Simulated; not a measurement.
# Run report: I, geometry relaxation

I (3 atoms in the cell), computed with DFT, LDA, all-electron LAPW, scalar-relativistic, no spin polarisation.

It belongs to a series of runs on one base structure; here: omega relaxed under pressure, LAPW. Figures and captions count atoms from 1; the log counts them from 0 in places.

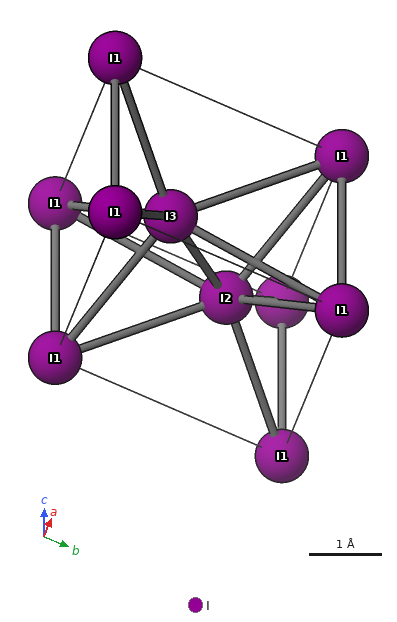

The input geometry (ball-and-stick view of the cell of the calculation, seen at an oblique angle; atoms are numbered from 1 in the order of the input). An atom can appear more than once, as a periodic image.

**Key numbers**

```csv
quantity,value
outcome,converged
space group (tolerance 0.01 Å),P6/mmm (191)
electrons in bands,75
free energy,−580431.4471 eV
Fermi energy,36.975 eV
pressure,290.06 GPa
final volume,38.48 Å³
largest force (length of the vector) at the end,under 0.001 eV/Å
final cell,"a = 4.234 Å, b = 4.234 Å, c = 2.478 Å, α = 90.00°, β = 90.00°, γ = 120.00°"
hardware,"1 thread of Arm Neoverse V2, 24 GiB of memory available, shared host"
wall time,92 s
peak memory,0.69 GiB
```

**Notes**

The cell holds an odd number of electrons but the run has no spin polarisation. The cell was relaxed to the target pressure of the input; what is minimised is then the enthalpy E + pV.

**Input**
```yaml
crystal:
  lattice:
    - [4.2344876389, 0.0, 0.0]
    - [-2.1172438194, 3.6671738673, 0.0]
    - [0.0, 0.0, 2.4781436714]
  atoms:
    - { symbol: I, position: [0.0, 0.0, 0.0] }
    - { symbol: I, position: [0.3333333333, 0.6666666667, 0.5] }
    - { symbol: I, position: [0.6666666667, 0.3333333333, 0.5] }
kpoints:
  mp_grid: { grid: [9, 9, 12] }
scf:
  occupations: { method: fermi_dirac, width: 0.05 }
hamiltonian:
  xc: lda
  pseudopotentials: { kind: all_electron, lapw: { basis_error: 0.0005 } }
output:
  forces: true
  stress: true
  eigenvalues: true
relax:
  f_tol: 0.005
  max_steps: 12
  cell: { p_target: 290.0, stress_tol: 0.145 }
```

Command:
```bash
dft run input.yaml --threads 1 --pin off --max-ram 3584MiB --backend cpu --events-out ev --progress --plain --runs-dir out
```

**The program's output**
```
The last accepted step is kept in [file] (removed where the run ends without a failure and the disk answers)
LAPW: plane waves up to 10.314 Å⁻¹, error target 5.0e-4 eV per atom; small_component_spin mean_spin; I in spheres of 1.186 Å, 25 of its electrons in bands, Dirac shells [] (how accurate: hamiltonian.pseudopotentials.lapw.basis_error, Limitations)
Engine: dft, aarch64-unknown-linux-gnu
Pseudopotentials: kind: all_electron
Pseudopotential: I, LAPW, valence charge 25, lapw/all_electron/scalar/gaussian/I, Koelling and Harmon's equation, gaussian nucleus
Functional definition: SPW92
  exchange = slater_x
  correlation = pw_c
Crystal: 3 atoms, lattice volume = 38.482 Å³
Basis set: ecut = 405.2797176998531 eV, 699 PW (Γ), exchange–correlation at level 2
Bands: 45, of which v1, the nominal top of the filled ones, is band 38 counted from 1 (37 counted from 0)
Symmetry: 24 space group operations
Space group: P6/mmm (ITA 191), of the structure as read, at distance tolerance 3.4e-5 Å
k-points: 84 of 972
Non-local potential: I, projectors of the file, none
Initial density: superposition of atomic densities (chi_scale 0.1, normalization cell)
Initial wavefunctions: plane waves of lowest kinetic energy (no species holds an atomic orbital)
Functional: x = slater, c = lda
iter 1 solved again at ethr=1.31e-4 eV; its pass at ethr=1.00e-1 eV (dr2=9.79e-2 eV) is discarded
SCF iter   1: F=—  HF=-580431.475245 eV  |F-HF|=—  |Δ(HF+E_count)|=         —  Δρ=1.72e-2  dr2=9.79e-2  ethr=1.31e-4  ⟨swp⟩=3.0  Hψ=26503  notcnv=0
preconditioner: auto → Kerker (q_TF=auto, 3.049 Å⁻¹)  [metal: Δε(μ)=0.024 eV  Ē_g=16.163 eV  σ=0.050 eV  W_gap=0.12  n_scr=14 (ndim 8)  ℏωp=27.4 eV  f_vac=0.000  D(μ)=1.65/eV (n_scr^D=8)]
SCF iter   2: F=—  HF=-580431.458497 eV  |F-HF|=—  |Δ(HF+E_count)|=   1.67e-2  Δρ=1.13e-2  dr2=4.49e-2  ethr=1.31e-4  ⟨swp⟩=2.0  Hψ=10253  notcnv=0
iter 3 solved again at ethr=3.73e-6 eV; its pass at ethr=5.99e-5 eV (dr2=2.80e-3 eV) is discarded
SCF iter   3: F=—  HF=-580431.448354 eV  |F-HF|=—  |Δ(HF+E_count)|=   1.01e-2  Δρ=2.40e-3  dr2=2.78e-3  ethr=3.73e-6  ⟨swp⟩=2.0  Hψ=18546  notcnv=0
SCF iter   4: F=—  HF=-580431.447247 eV  |F-HF|=—  |Δ(HF+E_count)|=   1.11e-3  Δρ=5.55e-4  dr2=9.22e-5  ethr=3.71e-6  ⟨swp⟩=2.6  Hψ=10300  notcnv=0
SCF iter   5: F=—  HF=-580431.447135 eV  |F-HF|=—  |Δ(HF+E_count)|=   1.12e-4  Δρ=2.31e-4  dr2=1.31e-5  ethr=1.23e-7  ⟨swp⟩=2.3  Hψ=10258  notcnv=0
SCF iter   6: F=—  HF=-580431.447136 eV  |F-HF|=—  |Δ(HF+E_count)|=   5.79e-7  Δρ=6.52e-5  dr2=1.21e-6  ethr=1.75e-8  ⟨swp⟩=2.0  Hψ=10223  notcnv=0
SCF iter   7: F=—  HF=-580431.447136 eV  |F-HF|=—  |Δ(HF+E_count)|=   2.76e-8  Δρ=1.64e-5  dr2=9.96e-8  ethr=1.61e-9  ⟨swp⟩=2.0  Hψ=10223  notcnv=0
SCF iter   8: F=-580431.447136 eV  HF=-580431.447136 eV  |F-HF|=1.65e-8  |Δ(HF+E_count)|=   1.10e-7  Δρ=7.81e-6  dr2=2.24e-8  ethr=1.33e-10  ⟨swp⟩=2.7  Hψ=10300  notcnv=0
SCF 1 converged in 8 iterations: F = -580431.447136 eV  dr2 = 2.24e-8
relax step   1: F+E_penalty+E_count = -580431.44713591 eV  Δ(F+E_penalty+E_count) = +0.000e0 eV  max|allowed force component| = 7.247e-17 eV/Å  Δτ_max = 0.0000 Å  P = +290.056 GPa  Ω = 38.482 Å³  (8 SCF iters, accepted)
Initial density: handed on by an earlier stage of this run
Initial wavefunctions: those handed on with the density
iter 1 solved again at ethr=6.03e-11 eV; its pass at ethr=1.00e-1 eV (dr2=4.52e-8 eV) is discarded
SCF iter   1: F=—  HF=-580431.447136 eV  |F-HF|=—  |Δ(HF+E_count)|=         —  Δρ=6.85e-6  dr2=1.64e-8  ethr=6.03e-11  ⟨swp⟩=7.7  Hψ=24923  notcnv=0  reapply=5
preconditioner: auto → Kerker (q_TF=auto, 3.049 Å⁻¹)  [metal: Δε(μ)=0.034 eV  Ē_g=16.152 eV  σ=0.050 eV  W_gap=0.17  n_scr=14 (ndim 8)  ℏωp=27.4 eV  f_vac=0.000  D(μ)=1.51/eV (n_scr^D=8)]
SCF iter   2: F=-580431.447136 eV  HF=-580431.447136 eV  |F-HF|=2.21e-9  |Δ(HF+E_count)|=   7.22e-9  Δρ=4.33e-6  dr2=5.56e-9  ethr=2.18e-11  ⟨swp⟩=2.0  Hψ=10223  notcnv=0
SCF 2 converged in 2 iterations: F = -580431.447136 eV  dr2 = 5.56e-9
relax step   2: F+E_penalty+E_count = -580431.44713592 eV  Δ(F+E_penalty+E_count) = -9.546e-9 eV  max|allowed force component| = 8.481e-17 eV/Å  Δτ_max = 0.0000 Å  P = +290.056 GPa  Ω = 38.482 Å³  stress off target by 6.70e-2 GPa  SCF on the basis re-selected at this cell (its energy is not comparable with the rows above)  (2 SCF iters)
```

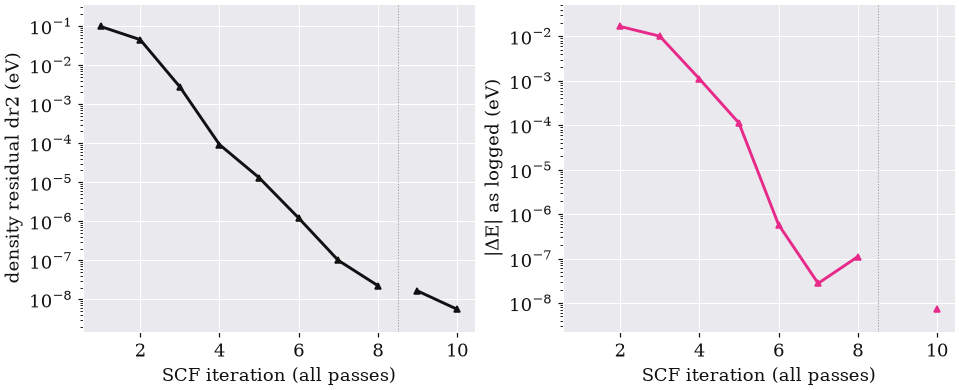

Convergence of the self-consistent field: density residual dr2 and size of the energy change against the SCF iteration. The dotted lines part the SCF passes of the relaxation: geometry steps, rejected trials and re-solves on a re-selected basis. The passes take 8 and 2 iterations.

```
basis re-selected at this cell: Δ(F+E_penalty+E_count) = -9.546e-9 eV, ΔP = -0.000 GPa vs the last step (what re-selecting the basis moved, after the strain that the cell walked since its last selection, with what the two solves' SCF thresholds leave and, on support functions, any second-order correction that the steps lacked; it is no measure of the basis error at this ecutwfc). This SCF's stress stands 6.70e-2 GPa from its target on what of the cell is left free (relax.cell.stress_tol is 1.45e-1 GPa) and its largest allowed force component is 8.48e-17 eV/Å (relax.f_tol is 5.00e-3 eV/Å): within both
SCF converged after 2 iterations
Free energy (F): -580431.447136 eV
Harris-Foulkes:  -580431.447136 eV  (|F-HF|=2.21e-9)
Internal energy: -580431.434384 eV  (E = F + TS)
E sigma→0 (E₀):  -580431.440760 eV
Entropy (-TS):   -0.012752 eV (-4.251 meV/atom)
Fermi energy:    36.974732 eV
--- Per-component energies (eV) ---
  E_band       = -2189.562216
  E_kinetic    = 614359.004885
  E_xc         = -14386.538460
  E_electrostatic = -1180403.900810  (all electrons and nuclei)
  E_smearing   = -0.012752  (= −TS)
  E_closure    = 0.000000  (closes the sum)
  E_atoms      = -580448.966402  (free atoms, spherical and without spin; not in F)
  Σ components = -580431.447136   (vs F -580431.447136, Δ=0.00e0)
  Basis errors (estimates in eV, not in F): energy 1.6e-4 per atom: plane waves 1.4e-4 (7.8e-5 summed), levels above the bands 1.2e-77, relativity 1.8e-8, radial functions 1.5e-5, core shells 3.2e-7; eigenvalues (radial functions only) 1.2e-7; not estimated: angular momenta, meshes, grids; target (lapw.basis_error) 5.0e-4; muffin-tin radii I 1.186 Å
--- Forces (eV/Å), atoms counted from 1 ---
  atom   1  I      0.00000000     0.00000000     0.00000000
  atom   2  I      0.00000000     0.00000000     0.00000000
  atom   3  I     -0.00000000    -0.00000000     0.00000000
  max |Σ_I F_I| component: 2.31e-17 eV/Å
--- Stress (GPa, compression-positive) ---
      290.050180      -0.000000       0.000000
       -0.000000     290.050180       0.000000
        0.000000       0.000000     290.066959
  P = ⅓ Tr σ = 290.0558 GPa (2900.558 kbar)
--- Band table (eV; the first three rows and the last of 84) ---
  k-point 0: bands = ["-140.6385", "-140.6344", "-140.2495", "-87.9019", "-87.8983", "-87.8970", "-87.8970", "-87.8722", "-87.8722", "-87.5365", "-87.4723", "-87.4723", "-11.6056", "-11.3803", "-11.2869", "-11.2869", "-11.1479", "-11.1479", "-11.1003", "-11.1003", "-11.0890", "-11.0495", "-11.0495", "-10.7190", "-10.7190", "-10.6872", "-10.6872", "11.0405", "21.2134", "21.2965", "24.2856", "24.2856", "24.7410", "24.7410", "35.1667", "40.7229", "42.8156", "42.8156", "44.5748", "44.7372", "45.1017", "46.6465", "46.6465", "47.1480", "47.1480"]
  k-point 1: bands = ["-140.6383", "-140.6342", "-140.2494", "-87.9038", "-87.9002", "-87.8969", "-87.8969", "-87.8721", "-87.8721", "-87.5384", "-87.4722", "-87.4722", "-11.5732", "-11.3460", "-11.2855", "-11.2855", "-11.1629", "-11.1629", "-11.1028", "-11.1028", "-11.0585", "-11.0585", "-11.0554", "-10.7148", "-10.7148", "-10.6962", "-10.6962", "11.2233", "21.3652", "21.4653", "24.4518", "24.4518", "24.9323", "24.9323", "33.1623", "42.6672", "42.7636", "42.7636", "42.8557", "42.9851", "44.9677", "44.9677", "45.2445", "45.3243", "45.3243"]
  k-point 2: bands = ["-140.6379", "-140.6338", "-140.2490", "-87.9092", "-87.9055", "-87.8965", "-87.8965", "-87.8717", "-87.8717", "-87.5438", "-87.4718", "-87.4718", "-11.4844", "-11.2819", "-11.2819", "-11.2517", "-11.2028", "-11.2028", "-11.1107", "-11.1107", "-11.0826", "-11.0826", "-10.9632", "-10.7197", "-10.7197", "-10.7045", "-10.7045", "11.7729", "21.8123", "21.9765", "24.9382", "24.9382", "25.5010", "25.5010", "29.8942", "39.4985", "39.6156", "41.2383", "41.2383", "42.3045", "42.3045", "44.6507", "44.6507", "45.6679", "46.4282"]
  k-point 83: bands = ["-140.6342", "-140.6342", "-140.2474", "-87.9292", "-87.9292", "-87.8968", "-87.8826", "-87.8826", "-87.8684", "-87.5657", "-87.4703", "-87.4703", "-11.4041", "-11.3542", "-11.2636", "-11.2636", "-11.2459", "-11.2459", "-11.1689", "-10.9749", "-10.9749", "-10.9380", "-10.8107", "-10.8107", "-10.6955", "-10.6955", "-10.5706", "20.4502", "20.4502", "21.9039", "21.9652", "23.1144", "23.1144", "31.1268", "33.4966", "33.4966", "33.8639", "33.8639", "37.5804", "42.1164", "44.0505", "44.0505", "45.1431", "45.2035", "45.2035"]
--- Relaxed structure (1 steps of the walk, 1 accepted, 1 SCFs on fresh bases) ---
  F+E_penalty+E_count = -580431.44713592 eV   max|allowed force component| = 8.481e-17 eV/Å   (the final SCF, on the basis selected at the relaxed cell)
  cell:  # Å, volume = 38.4821 Å³
    - [4.2344876389008155, -2.8867699720073864e-11, 0.0]
    - [-2.117243819425408, 3.6671738673137275, 0.0]
    - [0.0, 0.0, 2.4781436714]
  atoms:
    - { symbol: I, position: [0.0, 0.0, 0.0] }
    - { symbol: I, position: [0.33333333333333337, 0.6666666666666667, 0.5] }
    - { symbol: I, position: [0.6666666666666666, 0.33333333333333337, 0.5] }
```

**Trajectory as extended XYZ (Å, eV, eV/Å), 2 frames, from step=1 to step=2**
```
3
Lattice="4.2345 0.0000 0.0000 -2.1172 3.6672 0.0000 0.0000 0.0000 2.4781" Properties=species:S:1:pos:R:3:forces:R:3 step=1 energy=-580431.44714 pressure_GPa=290.06
I     0.0000    0.0000    0.0000    0.0000   0.0000   0.0000
I     0.0000    2.4448    1.2391    0.0000   0.0000   0.0000
I     2.1172    1.2224    1.2391    0.0000   0.0000   0.0000
3
Lattice="4.2345 0.0000 0.0000 -2.1172 3.6672 0.0000 0.0000 0.0000 2.4781" Properties=species:S:1:pos:R:3:forces:R:3 step=2 energy=-580431.44714 pressure_GPa=290.06
I     0.0000    0.0000    0.0000    0.0000   0.0000   0.0000
I     0.0000    2.4448    1.2391    0.0000   0.0000   0.0000
I     2.1172    1.2224    1.2391    0.0000   0.0000   0.0000
```
